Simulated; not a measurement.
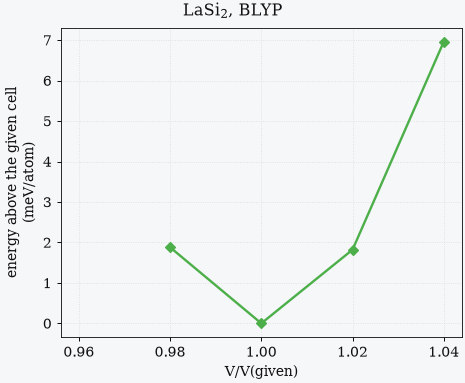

Plotted: energy above the given cell against V/V(given) for LaSi₂, space group I4_1/amd (No. 141) (cell built by us, not taken from a database).

Cell as given: a = 7.617 Å, b = 7.617 Å, c = 7.617 Å, α = 145.73°, β = 145.73°, γ = 49.25°; 6 atoms.

Method: plane-wave density functional theory, PAW datasets, Gaussian smearing 0.05 eV: equation of state, the given zero-pressure cell scaled in volume with shape and atoms relaxed (as far as symmetry leaves them free). Level: BLYP, no spin polarisation. The state reached is without moments.

| setting | value |
| --- | --- |
| exact exchange fraction | 0 |
| fraction rule | fixed |
| exchange screening | 0 1/Å |
| wave cutoff | 420 eV |
| k mesh | 8×8×8 |

V(given) is 23.25 Å³/atom.

The point at V/V(given) 0.96 is left out of the plot. What does the calculation give there?

```json
{"V/V(given)": "0.96", "energy above the given cell (meV/atom)": "7.95"}
```

Limits of the calculation: no spin-orbit coupling, which matters for these elements.

Run times: 5 of the runs behind this (BLYP fixed-volume relaxation; inputs of 6 atoms) needed 4.1 to 8.1 s of wall time each (median 7.5 s), on 8 threads of Arm Neoverse V2. The hosts were shared with other jobs. The program was a development build.
